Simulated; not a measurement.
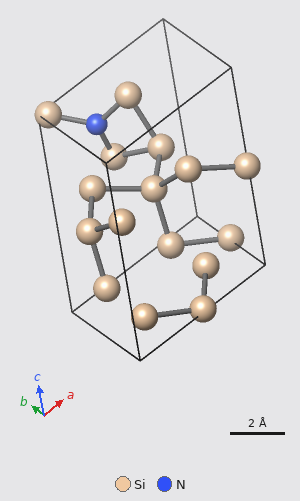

Starting frame of a dynamics run of Si with an interstitial N (17 atoms in the cell). The picture is a ball-and-stick view of the reduced simulation cell, seen slightly off an axis. Bonds to atoms that aren't drawn are left out. Lengths and directions refer to the drawn axes.

All numbers below come from DFT LDA, scalar-relativistic, plane waves, PAW.

Input file:
```yaml
crystal:
  lattice:
    - [0.0, 5.43, 5.43]
    - [5.43, 0.0, 5.43]
    - [5.43, 5.43, 0.0]
  atoms:
    - { symbol: Si, position: [0.05855884, -0.0278748, -0.0283323] }
    - { symbol: Si, position: [0.13291889, 0.12189157, 0.12139227] }
    - { symbol: Si, position: [-0.00584382, 0.0121571, 0.49397102] }
    - { symbol: Si, position: [0.10520202, 0.16054679, 0.60491916] }
    - { symbol: Si, position: [-0.00580567, 0.49448726, 0.01171888] }
    - { symbol: Si, position: [0.10530802, 0.60550783, 0.15997246] }
    - { symbol: Si, position: [0.01482729, 0.51494775, 0.51443352] }
    - { symbol: Si, position: [0.13965815, 0.63976669, 0.63927061] }
    - { symbol: Si, position: [0.50794798, 0.00811006, 0.00754101] }
    - { symbol: Si, position: [0.63404929, 0.13431855, 0.13414212] }
    - { symbol: Si, position: [0.4717978, -0.02819257, 0.55845762] }
    - { symbol: Si, position: [0.62160732, 0.1217934, 0.63252686] }
    - { symbol: Si, position: [0.4719773, 0.5587509, -0.02844708] }
    - { symbol: Si, position: [0.62162952, 0.63309903, 0.12132863] }
    - { symbol: Si, position: [0.51207104, 0.49432553, 0.49385709] }
    - { symbol: Si, position: [0.66041766, 0.60531537, 0.60488057] }
    - { symbol: "N", position: [0.32763898, 0.82789653, 0.82760754] }
magnetization:
  spin_polarized: true
basis:
  ecutwfc: 420.0
kpoints:
  mp_grid: { grid: [2, 2, 2] }
hamiltonian:
  xc: lda
scf:
  occupations: { method: fermi_dirac, width: 0.02 }
  lower_state_search: "off"
md:
  timestep: 1
  n_steps: 180
  ensemble: nve
  temperature: 3000.0
  initial_velocities: maxwell_boltzmann
  seed: 292827
```

Command:
```bash
dft run input.yaml --threads 1 --pin off --max-ram 3072MiB --backend cpu --events-out ev --progress --plain --runs-dir out
```

Question: What does the trajectory do?

Answer: Over the second half the temperature averages 1566 K (spread ±199 K). The first frame carries almost no forces, so kinetic energy first flows into potential energy: the temperature drops from 3000 to 1145 K within 17 fs, and without a thermostat its mean stays below the start. The potential energy in the second half lies on average 175 meV per atom above the first frame. In the second half of the run the atoms are, in the root-mean-square, this far from where they began (common drift taken out): N 1.70 Å, Si 0.67 Å. Against the typical shortest distance between atoms in the first frame, about 2.3 Å these are large excursions, but over 180 fs one can't yet tell strong vibration from the start of diffusion. 1 of the 17 free atoms end more than three quarters of that spacing from the start. Bond changes: one N–Si bond breaks at about 50 fs; one Si–Si bond breaks at about 76 fs; one Si–Si bond forms at about 93 fs.

Along the run (each row but the first and the last is the mean over the interval that it begins):

```tsv
time (fs)	potential energy (meV/atom)	T (K)
0.0	0.0	3000
22.0	140.2	1849
44.0	169.5	1609
66.0	180.5	1518
88.0	175.8	1557
110.0	180.9	1514
132.0	198.1	1373
154.0	148.3	1783
176.0	146.3	1799
```

The paths of the atoms:

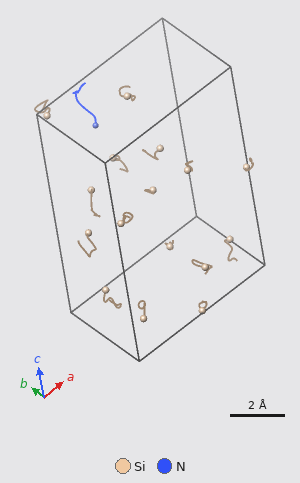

Limits of the set-up: the k-point mesh may be coarse for a cell with partly filled bands; the periodic images lie only 7.7 Å apart, so the values are limited by the cell's size.

The LDA dynamics run behind this (17 atoms in its input) needed 19 min of wall time on one thread of Arm Neoverse V1, with a peak memory of 0.61 GiB. The host was shared, and the program was a development build.
